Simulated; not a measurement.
System: Pt.

Calculation: a formula put on the sites of a structure type, uncorrected energy per atom over the elements' standard states (H N O F Cl as gases), plane-wave PAW DFT, cell and atoms relaxed at 0 K and 0 GPa, spin start parallel or as listed, metals to 4 meV/atom. Level: PBE, no spin polarisation.

| setting | value |
| --- | --- |
| wave cutoff | 420 eV |

The names give the starting types; a cell can relax into another structure.

What does the calculation give for the energy above the element's standard state of each starting structure type? The cases: N type; beta-tin type; alpha-mercury type; grey arsenic (A7); indium (bct); simple cubic.

The same space group, volume and energy are reached by indium (bct) and alpha-mercury type (No. 225); and by simple cubic and grey arsenic (A7) (No. 221). The lowest are alpha-mercury type and indium (bct), which are equal within what the calculation resolves; the next, N type, is 0.057 eV/atom higher. In rising order: alpha-mercury type (0.004), indium (bct) (0.004), N type (0.061), beta-tin type (0.298), grey arsenic (A7) (0.460), simple cubic (0.460), in eV/atom. The volume per atom, in Å³, is 15.76 for N type, 17.15 for beta-tin type, 15.64 for alpha-mercury type, 18.07 for grey arsenic (A7), 15.64 for indium (bct) and 18.07 for simple cubic. The final space group number is 63 for N type, 141 for beta-tin type, 225 for alpha-mercury type, 221 for grey arsenic (A7), 225 for indium (bct) and 221 for simple cubic.

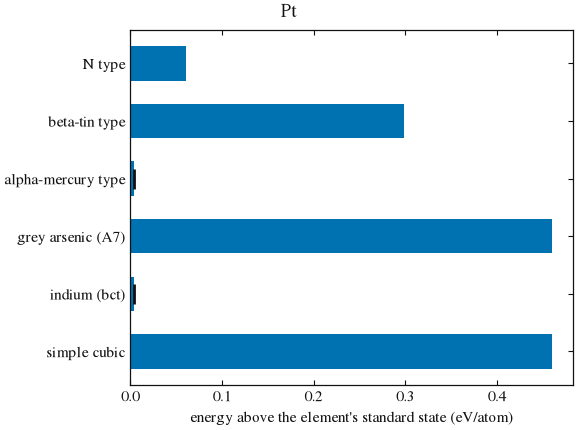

Run times: 6 timed runs behind this (PBE cell relaxation) needed 7.8 s to 3.1 min of wall time each (median 10 s), on one thread (processor not recorded). The program was a development build.
